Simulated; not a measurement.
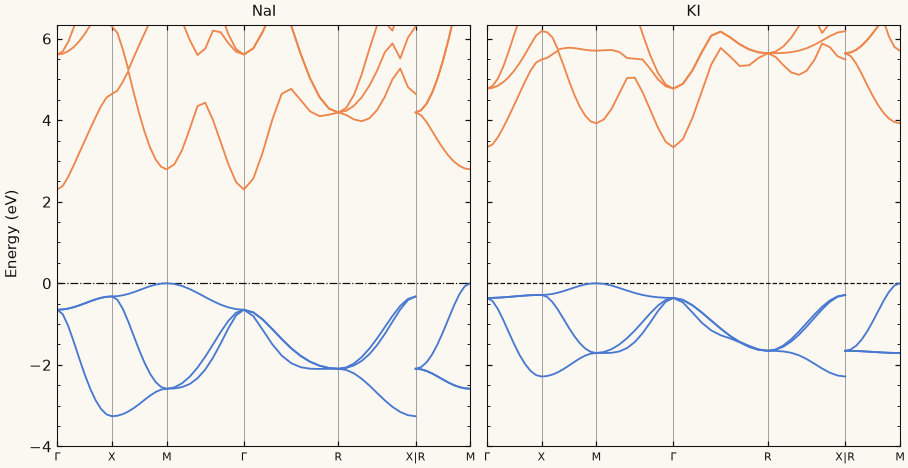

Band structures of two compounds with space group Pm-3m and 2 atoms in the cell that differ in one element, each in its own cell. Zero is the valence-band top, or the Fermi level for a metal. Level of theory: DFT, PBE, plane waves, PAW, no spin polarisation.

Q: What does putting K in place of Na do to the gap?

A: Gaps along the path: NaI 2.30 eV (indirect), at 33.0 Å³ per atom; KI 3.33 eV (indirect), at 39.5 Å³ per atom. Going from Na to the heavier K widens the gap by 1.03 eV.

Spin-orbit coupling is left out, which matters for I.

Cost: of two timed runs behind this (PBE band structure; inputs of 2 atoms), the shorter took 6.9 s of wall time and the longer 7.3 s, on 2 threads (processor not recorded). The program was a development build.
